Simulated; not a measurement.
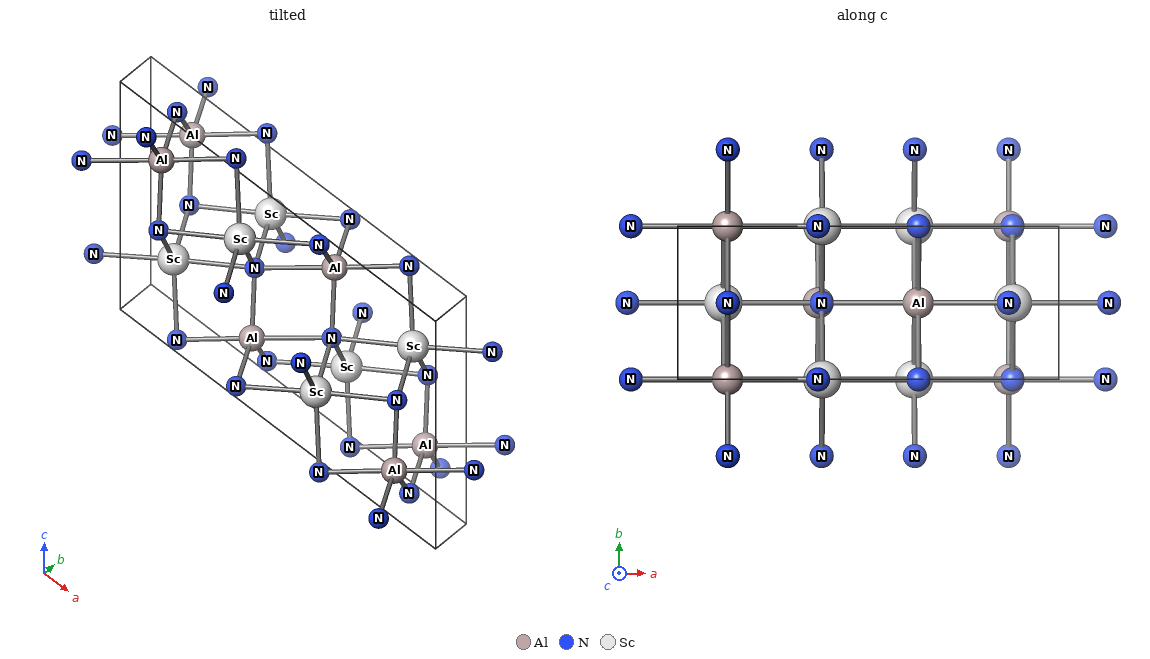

A ball-and-stick rendering, viewed slightly off an axis and along the c axis. Atoms at the boundary of the conventional unit cell (the box) are drawn once for each face, edge or corner they touch. Some atoms of the next cells are drawn as well.

ScAlN₂, space group C2/m (No. 12), a = 10.56 Å, b = 3.47 Å, c = 6.17 Å, α = 90.00°, β = 125.21°, γ = 90.00°.

The numbers come from an electronic-structure code, DFT, r2SCAN, plane waves, PAW, using a cutoff energy of 500 eV, k-points about 0.31 Å⁻¹ apart, Fermi-Dirac smearing of 0.02 eV, no spin polarisation.

How large a gap does the method give, if there is one?

A semiconductor at this level, with a gap of 1.99 eV, indirect; the smallest direct gap is 2.92 eV.

Its origin is a structure type filled with these elements by a generator (whether the compound takes this form wasn't checked). The structure drawn was relaxed with DFT, r2SCAN, plane waves, PAW.

Timing: the r2SCAN relaxation behind this (8 atoms in its input) needed 63 s of wall time on 4 threads of Arm Neoverse V2, with a peak memory of 0.88 GiB. The host was shared, so the time is rough. The program was a development build.
